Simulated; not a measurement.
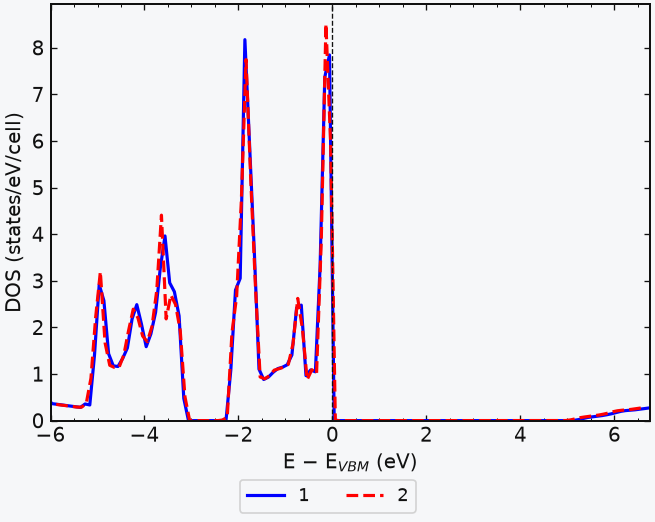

Total densities of states of SiO$_{2}$, space group C2, 3 atoms in the cell, by two methods on the same cell. Each is counted from its own valence-band top.

### Which curve is which? The methods: LDA, PBE.

1 is PBE; 2 is LDA. PBE gives a gap of 5.07 eV and LDA gives a gap of 4.92 eV.

Settings. PBE: DFT PBE, scalar-relativistic, plane waves, PAW, no spin polarisation, 8×8×6 k mesh, 420 eV cutoff. LDA: DFT LDA, scalar-relativistic, plane waves, PAW, no spin polarisation, 8×8×6 k mesh, 420 eV cutoff, Gaussian smearing of 0.02 eV.

The structure is an invented one, so it need not be a known or stable phase.

Of two timed runs behind this (inputs of 3 atoms), the shorter took 42 s of wall time and the longer 43 s, on one thread of Intel Xeon Platinum 8488C (Sapphire Rapids). The hosts were shared with other jobs. The program was a development build.
